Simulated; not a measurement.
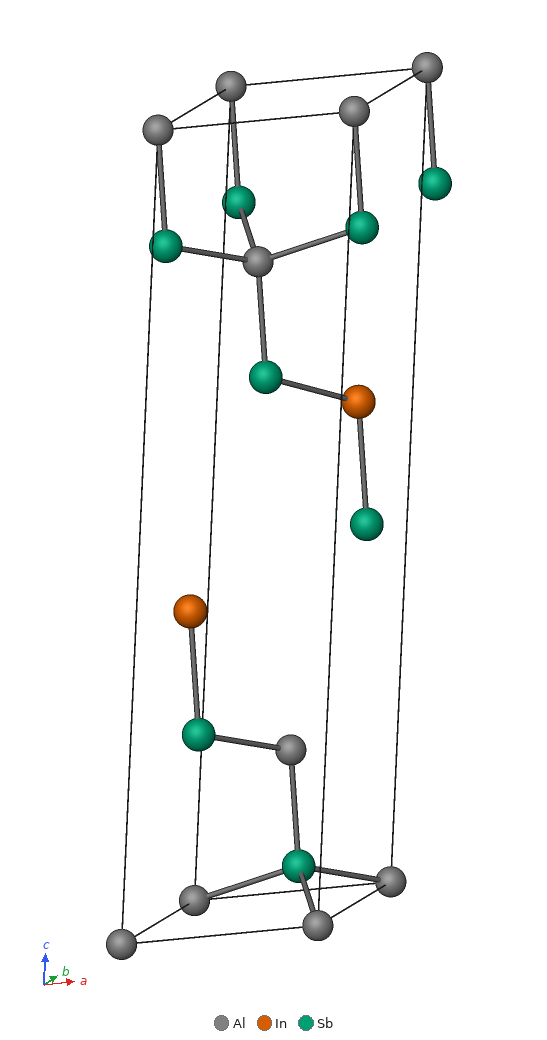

Ball-and-stick drawing of the structure, looking slightly off an axis. The frame is the cell (the run's own, in a reduced setting); atoms at its boundary are shown with their periodic copies. Some atoms of the next cells are drawn as well.

```yaml
crystal:
  lattice:
    - [-2.25645, 3.90828, 0.00000]
    - [-4.51289, 0.00000, 0.00000]
    - [-2.25645, 1.30276, 18.46425]
  atoms:
    - { symbol: Al, position: [0.99999, 0.99999, 0.00004] }
    - { symbol: Al, position: [0.39737, 0.39737, 0.80789] }
    - { symbol: Al, position: [0.60251, 0.60251, 0.19248] }
    - { symbol: In, position: [0.79830, 0.79830, 0.60509] }
    - { symbol: In, position: [0.20220, 0.20220, 0.39341] }
    - { symbol: Sb, position: [0.04875, 0.04875, 0.85375] }
    - { symbol: Sb, position: [0.44586, 0.44586, 0.66241] }
    - { symbol: Sb, position: [0.84976, 0.84976, 0.45071] }
    - { symbol: Sb, position: [0.25396, 0.25396, 0.23811] }
    - { symbol: Sb, position: [0.65130, 0.65130, 0.04610] }
```

Computational set-up: DFT PBEsol, scalar-relativistic, plane waves, PAW, 420 eV cutoff, k-points about 0.13 Å⁻¹ apart, Gaussian smearing of 0.01 eV, no spin polarisation.

Give the Bader charge of each element.

Al +1.55 e; In +0.43 e; Sb -1.54 to -0.43 e.

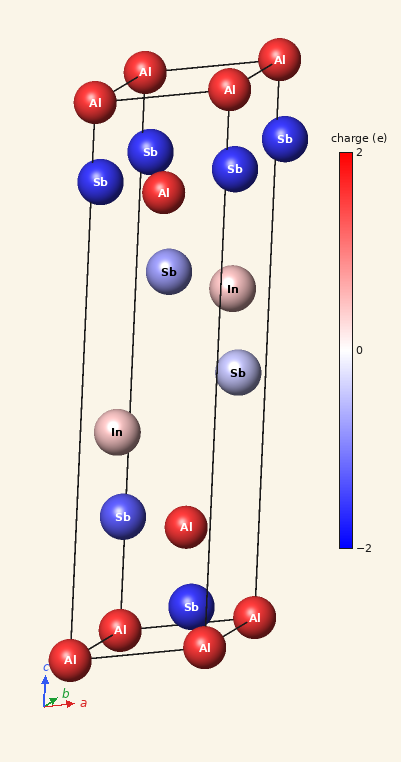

The atoms coloured by those charges.

The initial geometry was a structure type filled with these elements by a generator (whether the compound takes this form wasn't checked). Earlier steps of the study, as a rule a relaxation of our own, may have changed the cell and positions, so they can lie some per cent off the listed ones. It was run through an electronic-structure code as a DFT input.

The PBEsol single point behind this (10 atoms in its input) took 12 min of wall time on 4 threads of Arm Neoverse V1, with a peak memory of 5.4 GiB. The command was `dft run input.yaml --threads 4 --pin off --max-ram 8192MiB --backend cpu --events-out ev --progress --plain --runs-dir out`. The host was shared with other jobs. The program was a development build.
